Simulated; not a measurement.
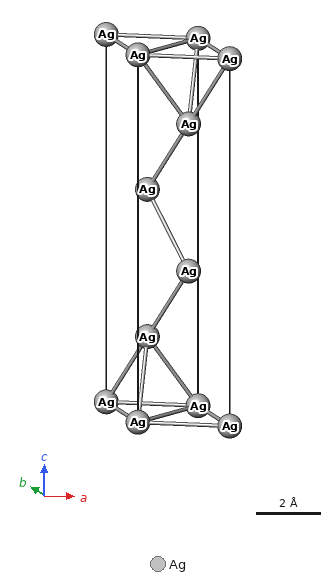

Phonons of a crystal of Ag (a generated structure), at the zone centre. A ball-and-stick model of the cell of the calculation, seen slightly off an axis.

All numbers below come from DFT PBE, scalar-relativistic, plane waves, PAW.

The input:
```yaml
crystal:
  lattice:
    - [2.9418258606, 0.0, 0.0]
    - [-1.4709129303, 2.5476959288, 0.0]
    - [0.0, 0.0, 11.9217509026]
  atoms:
    - { symbol: Ag, position: [0.6666666667, 0.3333333333, 0.8003713948] }
    - { symbol: Ag, position: [0.0, 0.0, 0.0] }
    - { symbol: Ag, position: [0.3333333333, 0.6666666667, 0.1996286052] }
    - { symbol: Ag, position: [0.6666666667, 0.3333333333, 0.3997290775] }
    - { symbol: Ag, position: [0.3333333333, 0.6666666667, 0.6002709225] }
basis:
  ecutwfc: 420
kpoints:
  mp_grid: { grid: [12, 12, 4] }
hamiltonian:
  xc: pbe
scf:
  occupations: { method: fermi_dirac, width: 0.15 }
output:
  eigenvalues: true
phonons:
  method: dfpt
  eigenvectors: true
```

Launched with:
```bash
dft run input.yaml --threads 1 --pin off --max-ram 2560MiB --backend cpu --events-out ev --progress --plain --runs-dir out
```

The frequencies depend somewhat on the k-mesh and the smearing.

Q: Give the spectrum at this point.

A: The calculation's cell holds 5 atoms, so there are 12 optical modes, in 8 levels. The optical modes span 2E_u + 2E_g + 2A₂u + 2A₁g. No level is unstable.

| level | symmetry | frequency (cm⁻¹) | activity |
| --- | --- | --- | --- |
| 1 | E_u | 41 | infrared-active |
| 2 | E_g | 41 | Raman-active |
| 3 | E_g | 65 | Raman-active |
| 4 | E_u | 69 | infrared-active |
| 5 | A₂u | 98 | infrared-active |
| 6 | A₁g | 98 | Raman-active |
| 7 | A₁g | 152 | Raman-active |
| 8 | A₂u | 154 | infrared-active |

The crystal is a metal, so free carriers screen the infrared response.

The modes drawn as arrows (one member of each degenerate set), 6 of the levels:

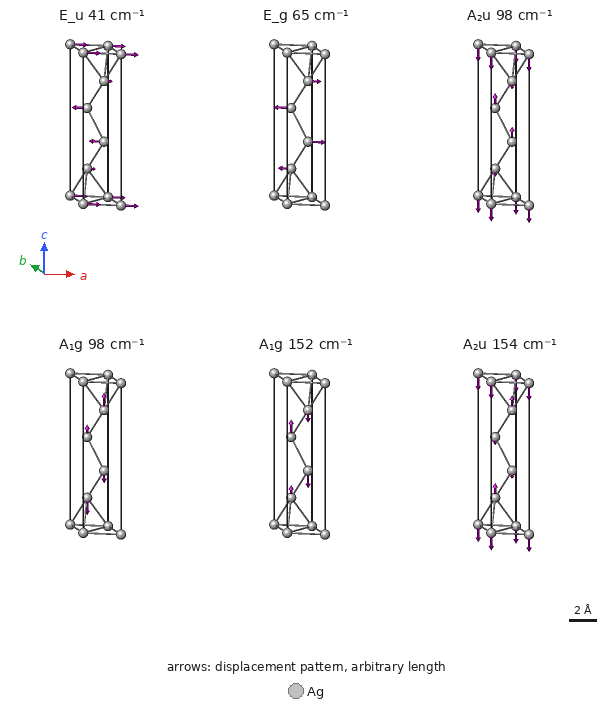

The PBE phonon run behind this needed 15 min of wall time on one thread of Intel Xeon at 2.7 GHz, with a peak memory of 1.8 GiB. The host was shared, so the time is rough. The program was a development build.
